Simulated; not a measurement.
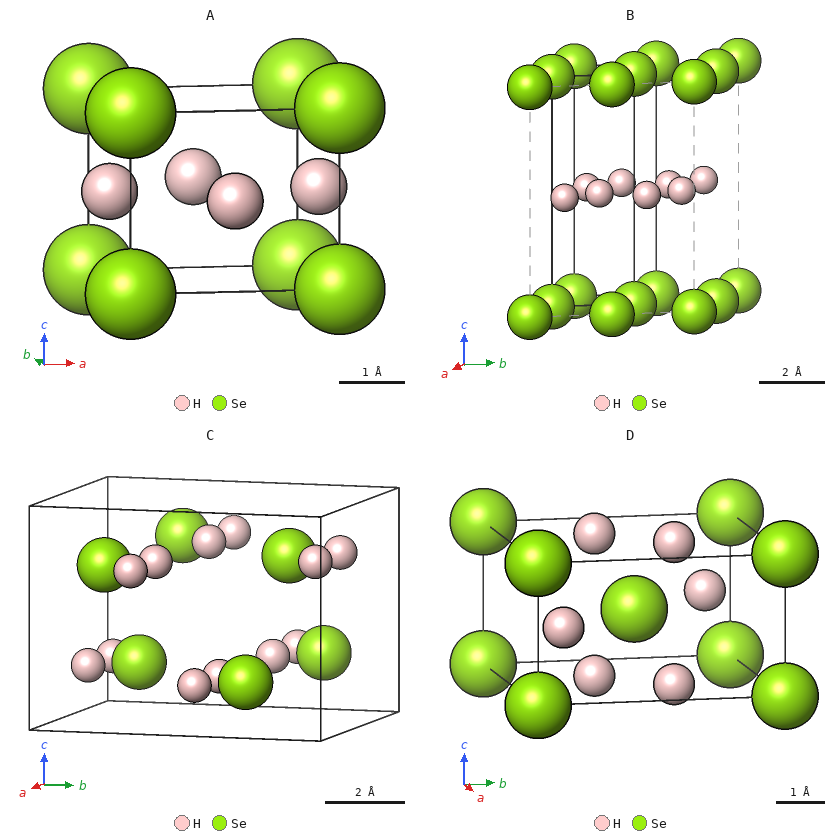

Four structures of H₂Se, each relaxed to rest (conventional cells in solid outline, small ones repeated, each panel with its own scale). Method: DFT PBE, scalar-relativistic, plane waves, PAW, without spin polarisation.

Question: Name the structure in each panel.

Answer: A: 3 atoms a cell on a primitive tetragonal lattice, P4/mmm; B: AlB₂ type, P6/mmm; C: 12 atoms a cell on a base-centred orthorhombic lattice, Cmcm; D: 6 atoms a cell on a primitive tetragonal lattice, P4_2/mnm.

Question: Which of these is lowest in energy, and how far above it do the others lie?

Answer: C, then D (+512 meV/atom), B (+893 meV/atom) and A (+925 meV/atom), energies at zero smearing.

Question: Collect the results in a table.

Answer:
| panel | structure | E − E(lowest) (meV/atom) | volume (Å³/atom) | gap (eV) |
| --- | --- | --- | --- | --- |
| C | Cmcm | 0 | 25.0 | 2.78 |
| D | P4_2/mnm | 512 | 14.1 | metal |
| B | P6/mmm | 893 | 14.5 | metal |
| A | P4/mmm | 925 | 10.2 | metal |

Some of these may be structure types tried for this composition rather than known phases, and the most stable form need not be among them. Gaps are taken on the k-mesh or band path of each run.

Timing: 4 timed runs behind this (PBE cell relaxation; inputs of 3 to 6 atoms) took 5.3 to 52 s of wall time each, on one thread of AMD EPYC 9R45 (Zen 5). Launch command: `dft run input.yaml --threads 1 --pin off --max-ram 2560MiB --backend cpu --events-out ev --progress --plain --runs-dir out`. The hosts were shared, and the program was a development build.
